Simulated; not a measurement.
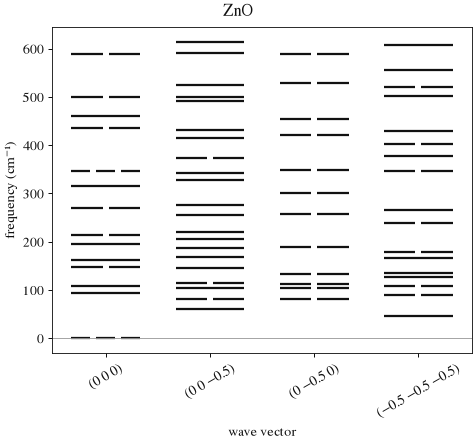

The plot gives the computed phonon frequencies at several wave vectors (in fractions of the reciprocal vectors of the given cell) for ZnO, space group I4cm (No. 108) (cell built by us, not taken from a database). Imaginary frequencies are drawn as negative.

Starting cell:
```xyz
8
Lattice="-3.2309 3.2309 2.6439 3.2309 -3.2309 2.6439 3.2309 3.2309 -2.6439" Properties=species:S:1:pos:R:3 pbc="T T T"
Zn    2.2564   -0.9745    2.9680
Zn    0.9745    4.2054    0.3241
Zn    0.9745    2.2564    2.9680
Zn    2.2564    0.9745    0.3241
O     0.9721    2.2587   -0.3221
O     2.2587    0.9721    2.3218
O    -0.9721    2.2587    2.3218
O     4.2030    0.9721   -0.3221
```

Method: harmonic phonon frequencies at the irreducible points of a q mesh with atoms at rest in the given cell, q in fractions of the reciprocal cell vectors, no long-range term at q = 0, imaginary frequencies are negative, the first points where there are many; plane waves with PAW datasets. Level: PBE, no spin polarisation.

```
      setting            value
  wave cutoff           420 eV
       k mesh            8×8×8
  occupations            fixed
     pressure            0 GPa
phonon method  linear response
       q mesh            2×2×2
```

> What do the frequencies say about stability?

No frequency is imaginary, so the structure is stable to these displacements at the wave vectors computed.

> What is the highest frequency?

The highest mode among the wave vectors computed lies at 613.0 cm⁻¹, at (0 0 −0.5) (at the zone centre itself the field of polar modes is left out).

Note: response not fully shown to be converged on the k mesh.

Cost: the PBE phonon run behind this needed 23 min on 4 threads of Arm Neoverse V2, with a peak memory of 4.9 GiB. Command: `dft run input.yaml --threads 4 --pin off --max-ram 8192MiB --backend cpu --events-out ev --progress --plain --runs-dir out`. The host was shared with other jobs. The program was a development build.
